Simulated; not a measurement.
## Single-point calculation of SnO

- system: SnO (4 atoms in the cell)
- method: DFT, r2SCAN, plane waves, PAW, no spin polarisation

The structure was built on a prototype by a generator. The geometry comes from this level: r2SCAN.

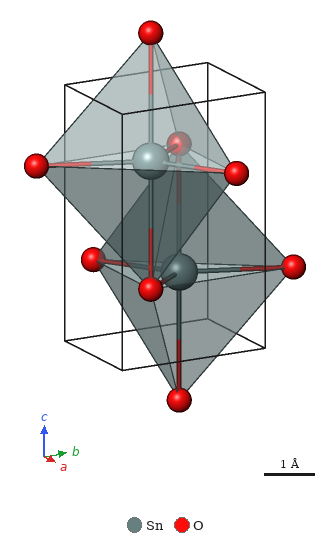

*The input geometry (polyhedral view of the cell of the calculation, seen slightly off an axis; polyhedra are completed across the faces of the cell).*

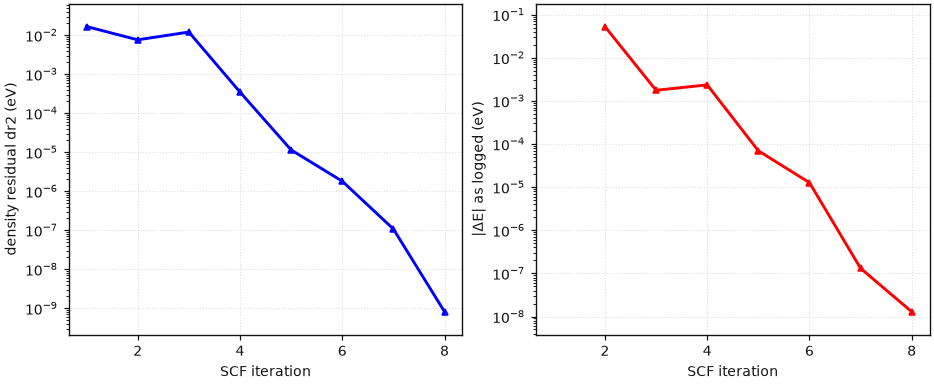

*Convergence of the self-consistent field: density residual dr2 and size of the energy change against the SCF iteration.*

The residual falls almost steadily, with no more than small rises.

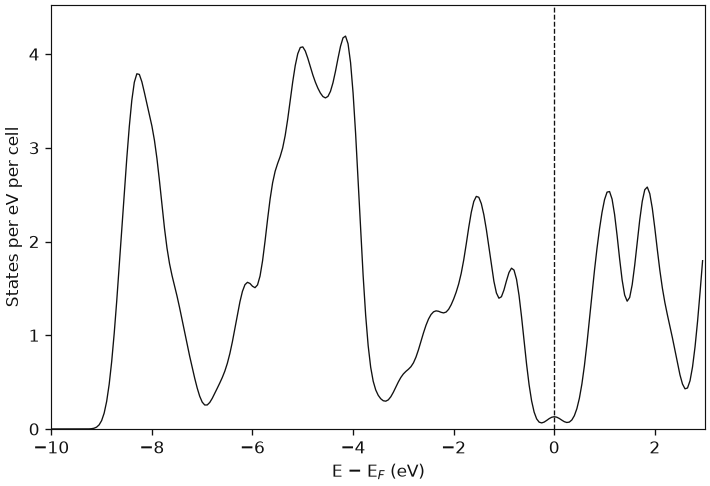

*Density of states (the curve is built from the levels of the k mesh with Gaussians 0.4 eV wide, which also blur the band edges), with energies from the Fermi level.*

Small ripples come from the finite k-point mesh.

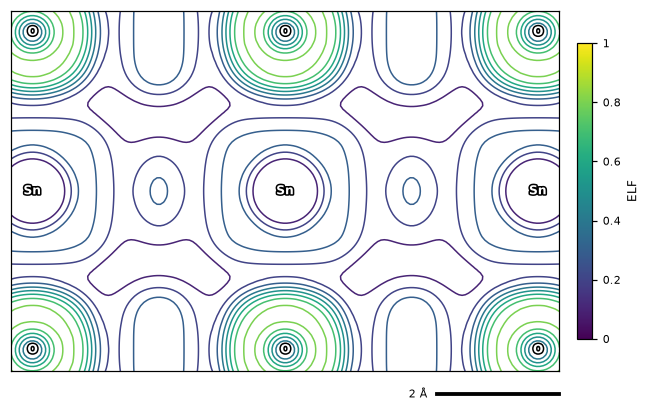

*ELF on the (100) plane of the conventional cell.*

Atoms in the plane: Sn and O. Sn–O (2.59 Å): the ELF is about 0.20 at the midpoint. The plotted fields are those of the smooth pseudo-waves, so they aren't physical inside the PAW spheres.

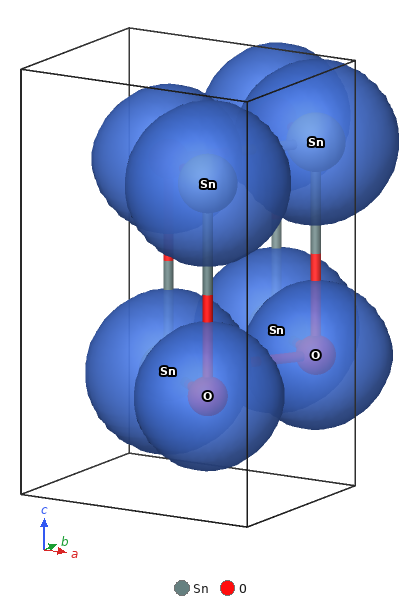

*Isosurface of the valence electron density at 0.5 e/Å³ (blue), seen slightly off an axis. Sticks mark near contacts. The outline is the cell set on symmetry axes.*

At this value the density breaks into separate islands; it holds about 80 % of the electrons treated as valence (semicore included). It is pinched off along the Sn–O (2.38 Å) and Sn–O (2.59 Å) contacts. On the grid the lowest density along these lines, outside the cores, is 0.35 e/Å³ (Sn–O, 2.38 Å) and 0.24 e/Å³ (Sn–O, 2.59 Å).

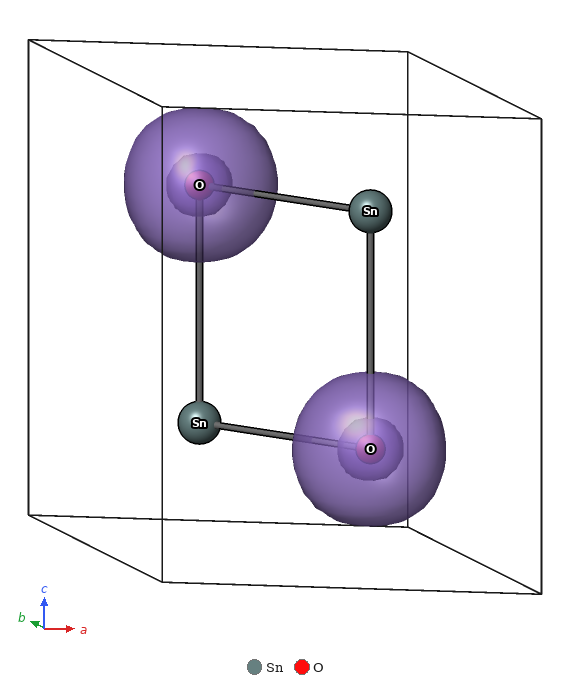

*Isosurface of the electron localisation function at 0.7 (purple), seen slightly off an axis. Only the valence region is drawn (cores and ρ < 0.01 e/Å³ removed). Sticks mark near contacts. The outline is the cell set on symmetry axes.*

Values along some short contacts: Sn–O (2.38 Å): the ELF is about 0.20 at the midpoint. Sn–O (2.59 Å): the ELF is about 0.20 at the midpoint.

The input that produced these results follows, with the program's output.

Input file:
```yaml
crystal:
  lattice:
    - [4.125499313, 0.0, 0.0]
    - [-2.0627496565, 3.5727872084, 0.0]
    - [0.0, 0.0, 5.1854029691]
  atoms:
    - { symbol: Sn, position: [0.3333333333, 0.6666666667, 0.25] }
    - { symbol: Sn, position: [0.6666666667, 0.3333333333, 0.75] }
    - { symbol: O, position: [0.6666666667, 0.3333333333, 0.25] }
    - { symbol: O, position: [0.3333333333, 0.6666666667, 0.75] }
kpoints:
  mp_grid: { grid: [6, 6, 4] }
hamiltonian:
  xc: r2scan
scf:
  occupations: { method: fixed }
  n_extra_bands: 5
output:
  forces: true
  stress: true
  eigenvalues: true
  write_density: true
  write_potential: true
  elf: true
  volumetric_format: npy
```

Command:
```bash
dft run input.yaml --threads 4 --pin off --max-ram 3686MiB --backend cpu --events-out ev --progress --plain --runs-dir out
```

The program's output:
```
scf.n_extra_bands = 5 over 20 filled bands (N_el = 40.0): the run solves 25 bands
Engine: dft, x86_64-unknown-linux-gnu
Pseudopotentials: kind: paw
Pseudopotential: Sn, paw, valence charge 14, recommended cutoff 500 eV (meta_gga), Sn.paw
Pseudopotential: O, paw, valence charge 6, recommended cutoff 500 eV (meta_gga), O.paw
Functional definition: r2SCAN
  parameter k0 = 0.174
  parameter k1 = 0.065
  parameter a1 = 4.9479
  exchange = r2scan_x(k0 = k0, k1 = k1, a1 = a1)
  correlation = r2scan_c
Crystal: 4 atoms, lattice volume = 76.430 Å³
Basis set: ecut = 500 eV, 1933 PW (Γ), exchange–correlation on 128×128×160 points (64 copies of the dense FFT grid, shifted against one another)
Bands: 25, of which v1, the nominal top of the filled ones, is band 20 counted from 1 (19 counted from 0)
Symmetry: 24 space group operations
Space group: P63/mmc (ITA 194), of the structure as read, at distance tolerance 4.2e-5 Å
k-points: 21 of 144
Non-local potential: Sn, projectors of the file, l = 0: 2, l = 1: 2, l = 2: 2, l = 3: 2
Non-local potential: O, projectors of the file, l = 0: 2, l = 1: 2, l = 2: 1
PAW form: soft (Blöchl's): semilocal exchange-correlation on the pseudo side does not see the compensation charge
PAW frozen core: Sn, regenerated for the run's functional (the file was generated under x = pbe(κ = 0.804, μ = 0.2195149727645171), c = pbe(β = 0.06672455060314922))
PAW frozen core: O, regenerated for the run's functional (the file was generated under x = pbe(κ = 0.804, μ = 0.2195149727645171), c = pbe(β = 0.06672455060314922))
PAW one-centre angular grid: Sn, 590 points (default); XC on 249 of its mesh's 2787 points in the sphere
PAW one-centre angular grid: O, 302 points (default); XC on 160 Gauss nodes
Initial density: superposition of atomic densities (neutral atoms: chi_scale 0, normalization atom), corrected by the library's trained network
Initial wavefunctions: pseudopotential atomic-orbital guess
Functional: x = r2scan, c = r2scan; τ floored in thin density (d = 2e-4 eV/Å³)
SCF iter   1: F=—  HF=-13212.085452 eV  |F-HF|=—  |Δ(HF+E_count)|=         —  Δρ=5.86e-3  dr2=1.66e-2  dr2_τ=5.24e-2  ethr=1.77e-3  ⟨swp⟩=5.0  Hψ=2041  notcnv=0  defer=59
preconditioner: auto → Resta (q_TF=auto, 2.449 Å⁻¹)  ε∞=3.1  [insulator: Δε(μ)=0.561 eV  Ē_g=18.409 eV  n_scr=22 (ndim 8)  ℏωp=26.9 eV  f_vac=0.059  ε∞_Penn≈3.1]
SCF iter   2: F=—  HF=-13212.138318 eV  |F-HF|=—  |Δ(HF+E_count)|=   5.29e-2  Δρ=3.44e-3  dr2=7.58e-3  dr2_τ=1.89e-4  ethr=4.16e-5  ⟨swp⟩=2.2  Hψ=1129  notcnv=0  defer=59
SCF iter   3: F=—  HF=-13212.140073 eV  |F-HF|=—  |Δ(HF+E_count)|=   1.76e-3  Δρ=4.12e-3  dr2=1.20e-2  dr2_τ=1.18e-3  ethr=1.89e-5  ⟨swp⟩=2.7  Hψ=797  notcnv=0  defer=60
SCF iter   4: F=—  HF=-13212.137727 eV  |F-HF|=—  |Δ(HF+E_count)|=   2.35e-3  Δρ=7.89e-4  dr2=3.47e-4  dr2_τ=1.85e-5  ethr=1.89e-5  ⟨swp⟩=2.0  Hψ=683  notcnv=0  defer=60
SCF iter   5: F=—  HF=-13212.137796 eV  |F-HF|=—  |Δ(HF+E_count)|=   6.97e-5  Δρ=1.30e-4  dr2=1.14e-5  dr2_τ=4.25e-7  ethr=8.67e-7  ⟨swp⟩=2.2  Hψ=718  notcnv=0  defer=60
SCF iter   6: F=—  HF=-13212.137809 eV  |F-HF|=—  |Δ(HF+E_count)|=   1.27e-5  Δρ=5.13e-5  dr2=1.80e-6  dr2_τ=1.61e-7  ethr=2.85e-8  ⟨swp⟩=2.0  Hψ=718  notcnv=0  defer=21
SCF iter   7: F=—  HF=-13212.137809 eV  |F-HF|=—  |Δ(HF+E_count)|=   1.31e-7  Δρ=1.05e-5  dr2=1.07e-7  dr2_τ=5.96e-9  ethr=4.51e-9  ⟨swp⟩=2.0  Hψ=651  notcnv=0  defer=21
SCF iter   8: F=-13212.137809 eV  HF=-13212.137809 eV  |F-HF|=2.07e-10  |Δ(HF+E_count)|=   1.29e-8  Δρ=8.97e-7  dr2=8.11e-10  dr2_τ=5.47e-11  ethr=2.50e-10  ⟨swp⟩=13.7  Hψ=3799  notcnv=0
SCF 1 converged in 8 iterations: F = -13212.137809 eV  dr2 = 8.11e-10
  greatest PAW one-centre occupation: 0.993 electrons in one spin orbital (limit 2), on the Sn atom at site 1 (counted from 0), in its partial waves of l = 2
SCF converged after 8 iterations
Free energy (F): -13212.137809 eV
Harris-Foulkes:  -13212.137809 eV  (|F-HF|=2.07e-10)
Internal energy: -13212.137809 eV  (E = F + TS)
E sigma→0 (E₀):  -13212.137809 eV
Fermi energy:    9.210878 eV
--- Per-component energies (eV) ---
  E_band       = -243.414515
  E_kinetic    = 718.819282
  E_local      = -2602.214775  (includes V_loc(G=0)·N_el)
  E_nonlocal   = 27.558427
  E_hartree    = 1395.828204
  E_xc         = -898.448354
  E_vxc        = -422.517343  (∫ρ·V_xc dr)
  E_paw        = -8627.030902  (= ΣΔE_a)
  E_vpaw       = -783.752566  (= ΣTr[D̂ρ^β])
  E_aug_tail   = 0.001967  (compensation charges beyond the density's cutoff)
  E_vtau       = 27.033964  (kinetic-family band-sum trace: ∫τ·v_τ [+ j·A + Jᵃ·Aᵃ] dr)
  E_ewald      = -3228.058417
  E_core_change = 1.406758  (= ΣΔE_core)
  E_smearing   = -0.000000  (= −TS)
  E_closure    = 0.000000  (closes the sum)
  Σ components = -13212.137809   (vs F -13212.137809, Δ=0.00e0)
--- Forces (eV/Å), atoms counted from 1 ---
  atom   1  Sn     0.00000000     0.00000000     0.00000000
  atom   2  Sn     0.00000000    -0.00000000     0.00000000
  atom   3  O     -0.00000000    -0.00000000     0.00000000
  atom   4  O      0.00000000     0.00000000     0.00000000
  max |Σ_I F_I| component: 3.33e-16 eV/Å
--- Stress (GPa, compression-positive) ---
        0.002946      -0.000000       0.000000
        0.000000       0.002946       0.000000
        0.000000       0.000000       0.019863
  P = ⅓ Tr σ = 0.0086 GPa (0.086 kbar)
--- Band table (eV; the first three rows and the last of 21) ---
  k-point 0: bands = ["-13.7776", "-13.5561", "-13.5561", "-13.4998", "-13.4998", "-13.4959", "-13.4959", "-13.4923", "-13.4713", "-13.4713", "-11.0807", "-10.0673", "2.3467", "2.4443", "4.2032", "4.2032", "4.5889", "5.0582", "5.0582", "5.3167", "12.4617", "12.5297", "12.5297", "13.4177", "13.4177"]
  k-point 1: bands = ["-13.7225", "-13.5566", "-13.5566", "-13.5179", "-13.5179", "-13.5164", "-13.4867", "-13.4867", "-13.4626", "-13.4626", "-10.9706", "-10.2521", "1.9047", "2.0491", "4.3416", "4.3416", "4.9516", "4.9516", "5.7340", "6.0939", "11.9495", "12.4769", "12.4769", "13.0984", "13.0984"]
  k-point 2: bands = ["-13.6043", "-13.6043", "-13.5450", "-13.5450", "-13.5450", "-13.5450", "-13.4672", "-13.4672", "-13.4672", "-13.4672", "-10.6483", "-10.6483", "1.6910", "1.6910", "4.6622", "4.6622", "4.6622", "4.6622", "6.9158", "6.9158", "11.9858", "11.9858", "12.6158", "12.6158", "12.6158"]
  k-point 20: bands = ["-13.6006", "-13.6006", "-13.5498", "-13.5498", "-13.5233", "-13.5233", "-13.4846", "-13.4846", "-13.4701", "-13.4701", "-10.3902", "-10.3902", "0.5691", "0.5691", "3.3127", "3.3127", "5.4168", "5.4168", "9.2109", "9.2109", "9.7868", "9.7868", "11.6358", "11.6358", "14.3204"]
```

File rho_z.tsv:
```
# z_ang	rho[e/angstrom^3]
# format = dft-planar-average/11
# lattice	4.125499313	0.000000000	0.000000000
# lattice	-2.062749657	3.572787208	0.000000000
# lattice	0.000000000	0.000000000	5.185402969
# sites	4
# site	50	0.000000000	2.381858139	1.296350742
# site	50	2.062749657	1.190929069	3.889052227
# site	8	2.062749657	1.190929069	1.296350742
# site	8	0.000000000	2.381858139	3.889052227
0.000000	8.956461e-2
0.129635	9.587646e-2
0.259270	1.162605e-1
0.388905	1.557794e-1
0.518540	2.252744e-1
0.648175	3.409434e-1
0.777810	5.212648e-1
0.907446	7.680294e-1
1.037081	1.039747e0
1.166716	1.256131e0
1.296351	1.338862e0
1.425986	1.256131e0
1.555621	1.039747e0
1.685256	7.680294e-1
1.814891	5.212648e-1
1.944526	3.409434e-1
2.074161	2.252744e-1
2.203796	1.557794e-1
2.333431	1.162605e-1
2.463066	9.587646e-2
2.592701	8.956461e-2
2.722337	9.587646e-2
2.851972	1.162605e-1
2.981607	1.557794e-1
3.111242	2.252744e-1
3.240877	3.409434e-1
3.370512	5.212648e-1
3.500147	7.680294e-1
3.629782	1.039747e0
3.759417	1.256131e0
3.889052	1.338862e0
4.018687	1.256131e0
4.148322	1.039747e0
4.277957	7.680294e-1
4.407593	5.212648e-1
4.537228	3.409434e-1
4.666863	2.252744e-1
4.796498	1.557794e-1
4.926133	1.162605e-1
5.055768	9.587646e-2
```

File v_z.tsv:
```
# z_ang	v_es[eV]	v_tot[eV]
# format = dft-planar-average/11
# xc	r2scan
# density_cutoff_ev	2000
# datasets	Sn=:simpson_from_first_knot:soft:shift=0	O=:simpson_from_first_knot:soft:shift=0
# lattice	4.125499313	0.000000000	0.000000000
# lattice	-2.062749657	3.572787208	0.000000000
# lattice	0.000000000	0.000000000	5.185402969
# sites	4
# site	50	0.000000000	2.381858139	1.296350742
# site	50	2.062749657	1.190929069	3.889052227
# site	8	2.062749657	1.190929069	1.296350742
# site	8	0.000000000	2.381858139	3.889052227
0.000000	9.804263e0	2.948956e0
0.129635	9.657438e0	2.670415e0
0.259270	9.164100e0	1.778711e0
0.388905	8.280576e0	2.776236e-1
0.518540	7.282930e0	-1.678657e0
0.648175	6.234621e0	-3.949525e0
0.777810	5.199304e0	-6.279967e0
0.907446	4.572713e0	-8.237807e0
1.037081	4.316325e0	-9.596358e0
1.166716	4.240148e0	-1.034438e1
1.296351	4.229221e0	-1.057594e1
1.425986	4.240148e0	-1.034438e1
1.555621	4.316325e0	-9.596358e0
1.685256	4.572713e0	-8.237807e0
1.814891	5.199304e0	-6.279967e0
1.944526	6.234621e0	-3.949525e0
2.074161	7.282930e0	-1.678657e0
2.203796	8.280576e0	2.776236e-1
2.333431	9.164100e0	1.778711e0
2.463066	9.657438e0	2.670415e0
2.592701	9.804263e0	2.948956e0
2.722337	9.657438e0	2.670415e0
2.851972	9.164100e0	1.778711e0
2.981607	8.280576e0	2.776236e-1
3.111242	7.282930e0	-1.678657e0
3.240877	6.234621e0	-3.949525e0
3.370512	5.199304e0	-6.279967e0
3.500147	4.572713e0	-8.237807e0
3.629782	4.316325e0	-9.596358e0
3.759417	4.240148e0	-1.034438e1
3.889052	4.229221e0	-1.057594e1
4.018687	4.240148e0	-1.034438e1
4.148322	4.316325e0	-9.596358e0
4.277957	4.572713e0	-8.237807e0
4.407593	5.199304e0	-6.279967e0
4.537228	6.234621e0	-3.949525e0
4.666863	7.282930e0	-1.678657e0
4.796498	8.280576e0	2.776236e-1
4.926133	9.164100e0	1.778711e0
5.055768	9.657438e0	2.670415e0
```

Key numbers:

```json
{"quantity": "outcome", "value": "converged"}
{"quantity": "space group (tolerance 0.01 Å)", "value": "P6₃/mmc (194)"}
{"quantity": "electrons treated", "value": "40"}
{"quantity": "free energy", "value": "−13212.1378 eV"}
{"quantity": "Fermi energy", "value": "9.211 eV"}
{"quantity": "gap on the k-point mesh", "value": "0.58 eV"}
{"quantity": "pressure", "value": "0.01 GPa"}
{"quantity": "largest force (length of the vector)", "value": "under 0.001 eV/Å"}
{"quantity": "hardware", "value": "4 threads of an x86-64 CPU, shared host"}
{"quantity": "wall time", "value": "4.4 s (CPU time 14 s)"}
{"quantity": "peak memory", "value": "0.58 GiB"}
```
